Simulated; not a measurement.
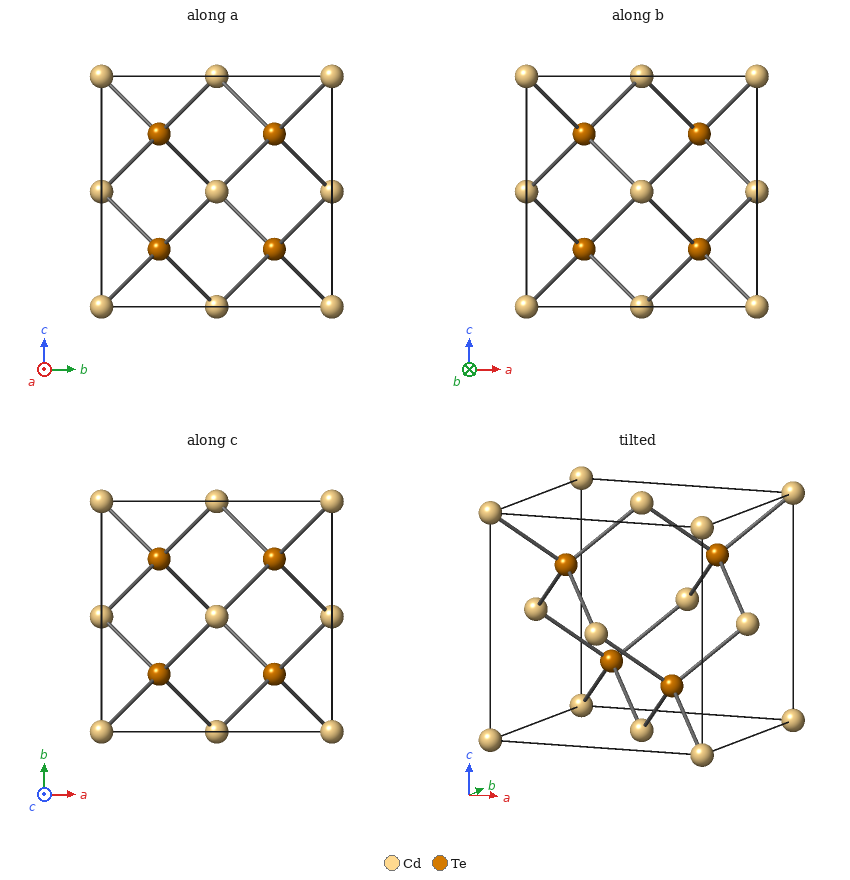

This ball-and-stick model is shown along the a axis, along the b axis, along the c axis and slightly off an axis. The box is the conventional unit cell; atoms on or close to its faces, edges and corners are drawn wherever they repeat.

Lattice parameters: a = 6.492 Å, b = 6.492 Å, c = 6.492 Å, α = 90.00°, β = 90.00°, γ = 90.00°. Put a along x and b in the xy plane.

**Put the structure into a POSCAR file.**

```
Cd Te
1.0
     6.492    0.000    0.000
     0.000    6.492    0.000
     0.000    0.000    6.492
Cd Te
4 4
Direct
  0.0000 0.0000 0.0000
  0.0000 0.5000 0.5000
  0.5000 0.0000 0.5000
  0.5000 0.5000 0.0000
  0.2500 0.2500 0.7500
  0.2500 0.7500 0.2500
  0.7500 0.2500 0.2500
  0.7500 0.7500 0.7500
```

The structure comes from a structure type filled with these elements by a generator (whether the compound takes this form wasn't checked). The final geometry of a relaxation with DFT, PBEsol, plane waves, PAW is shown.

Run time: the PBEsol relaxation behind this (2 atoms in its input) took 3.4 s of wall time on 2 threads of AMD EPYC 7R13 (Zen 3), with a peak memory of 0.56 GiB. The host was shared, so the time is rough. The program was a development build.
